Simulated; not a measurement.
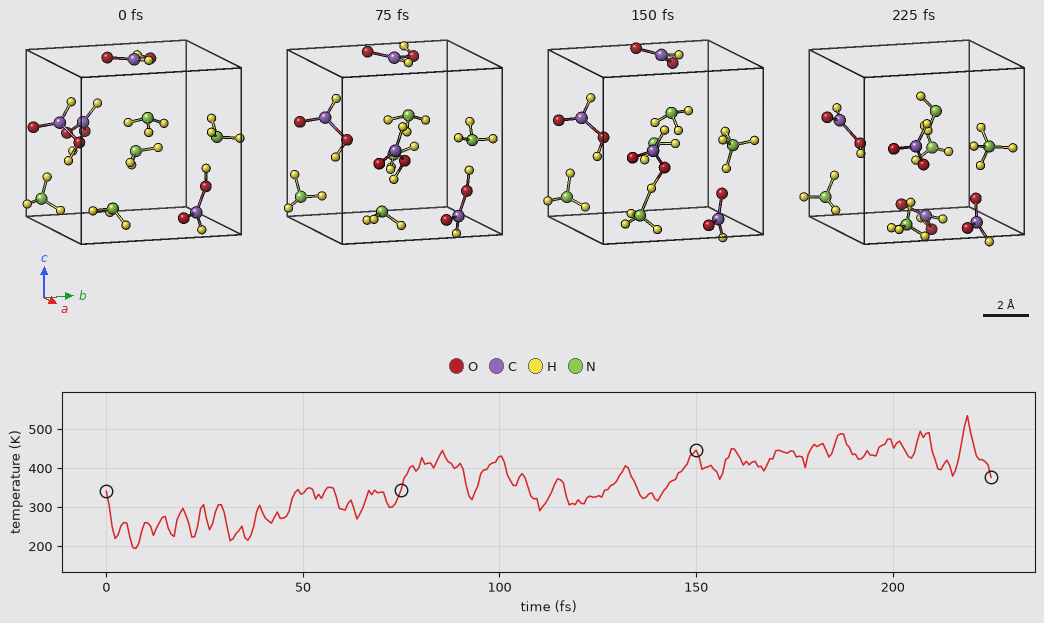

A Born-Oppenheimer molecular dynamics run of a periodic cell with 4 HCOOH + 5 NH3 at 1.0 g/cm³, 225 fs long. Frames and the history of the run. The picture is a ball-and-stick view of the simulation cell, seen slightly off an axis. Atoms that leave the cell re-enter on the other side.

Theory: DFT PBE-D3(BJ), scalar-relativistic, plane waves, PAW. Settings: plane-wave cutoff 420 eV; k-point mesh 1 × 1 × 1; Fermi-Dirac smearing 0.05 eV; low-accuracy preset; Langevin thermostat (NVT); set temperature 350 K; time step 0.75 fs; friction 0.02 per fs.

Input
```yaml
accuracy: low
crystal:
  lattice:
    - [7.646027, 0.0, 0.0]
    - [0.0, 7.646027, 0.0]
    - [0.0, 0.0, 7.646027]
  atoms:
    - { symbol: O, position: [0.78376482, 0.84707465, 0.2586487] }
    - { symbol: C, position: [0.84348955, 0.76711999, 0.11697809] }
    - { symbol: O, position: [0.95268261, 0.65088958, 0.10795265] }
    - { symbol: H, position: [0.84852831, 0.82688689, 0.37927611] }
    - { symbol: H, position: [0.78013006, 0.82297538, -0.00028844] }
    - { symbol: O, position: [0.31165703, 0.66359213, 0.95900965] }
    - { symbol: C, position: [0.4181016, 0.52565963, 0.97845258] }
    - { symbol: O, position: [0.37081943, 0.37374917, 0.98982882] }
    - { symbol: H, position: [0.18886081, 0.62355038, 0.96153754] }
    - { symbol: H, position: [0.55421895, 0.56964268, 0.9923802] }
    - { symbol: O, position: [-0.103783, 0.39685586, 0.46804387] }
    - { symbol: C, position: [0.03639997, 0.33761575, 0.54807796] }
    - { symbol: O, position: [0.12172744, 0.20743369, 0.50587208] }
    - { symbol: H, position: [-0.1319628, 0.33122488, 0.34831917] }
    - { symbol: H, position: [0.06963128, 0.41698141, 0.66369926] }
    - { symbol: O, position: [0.55779012, 0.13499437, 0.52554904] }
    - { symbol: C, position: [0.44134033, 0.05282556, 0.62937174] }
    - { symbol: O, position: [0.38188359, -0.09154101, 0.60053887] }
    - { symbol: H, position: [0.57922864, 0.05917896, 0.42388998] }
    - { symbol: H, position: [0.40848111, 0.13565868, 0.74451599] }
    - { symbol: "N", position: [0.9152417, 0.87151244, 0.57608581] }
    - { symbol: H, position: [1.01985983, 0.80100836, 0.62553331] }
    - { symbol: H, position: [0.96162641, 0.99923681, 0.5682542] }
    - { symbol: H, position: [0.82138238, 0.87008938, 0.67218594] }
    - { symbol: "N", position: [0.81723126, 0.25478569, 0.16534996] }
    - { symbol: H, position: [0.69326262, 0.27858459, 0.12082069] }
    - { symbol: H, position: [0.90270251, 0.30762561, 0.07706997] }
    - { symbol: H, position: [0.83953231, 0.12246705, 0.1630341] }
    - { symbol: "N", position: [0.2373167, 0.59800098, 0.39334182] }
    - { symbol: H, position: [0.28188313, 0.72213373, 0.41489564] }
    - { symbol: H, position: [0.34088877, 0.52733921, 0.34674929] }
    - { symbol: H, position: [0.14566306, 0.60382256, 0.29559246] }
    - { symbol: "N", position: [0.58225836, 0.55337382, 0.6525546] }
    - { symbol: H, position: [0.53780679, 0.6705047, 0.60599633] }
    - { symbol: H, position: [0.69414132, 0.52124893, 0.58632643] }
    - { symbol: H, position: [0.4908879, 0.46321236, 0.61549035] }
    - { symbol: "N", position: [0.16103746, 0.03481248, 0.12709194] }
    - { symbol: H, position: [0.16277667, 0.06988954, 0.25635817] }
    - { symbol: H, position: [0.23120242, -0.0780234, 0.11429878] }
    - { symbol: H, position: [0.22929826, 0.13000183, 0.06329473] }
basis:
  ecutwfc: 420.0
kpoints:
  mp_grid: { grid: [1, 1, 1] }
hamiltonian:
  xc: pbe
  dispersion: d3bj
scf:
  occupations: { method: fermi_dirac, width: 0.05 }
  lower_state_search: "off"
md:
  timestep: 0.75
  n_steps: 300
  ensemble: nvt_langevin
  temperature: 350.0
  initial_velocities: maxwell_boltzmann
  seed: 507829
  friction: 0.02
```

Launched with:
```bash
dft run input.yaml --threads 1 --pin off --max-ram 3072MiB --backend cpu --events-out ev --progress --plain --runs-dir out
```

Q: What happens in this trajectory?

A: In the second half of the run the atoms are, in the root-mean-square, this far from where they began (common drift taken out): H 0.67 Å, O 0.62 Å, N 0.51 Å, C 0.39 Å. The heavy atoms stay within a fraction of a molecule's size of their starting places; so short a run doesn't tell a liquid from a solid. Bond changes: 2 H–N bonds form between 126 fs and 153 fs; 2 H–O bonds break between 166 fs and 190 fs. Over the second half the temperature averages 409 K (spread ±51 K). The potential energy still changes at the end, so equilibrium isn't shown. The potential energy in the second half lies on average 23.0 meV per atom above the first frame.

Limits of the set-up: the program's low-accuracy preset was used; the periodic images lie only 7.6 Å apart, so the values are limited by the cell's size.

The PBE-D3(BJ) dynamics run behind this (40 atoms in its input) took 11 min of wall time on one thread of Intel Xeon Platinum 8375C (Ice Lake), with a peak memory of 0.54 GiB. The host was shared, and the program was a development build.
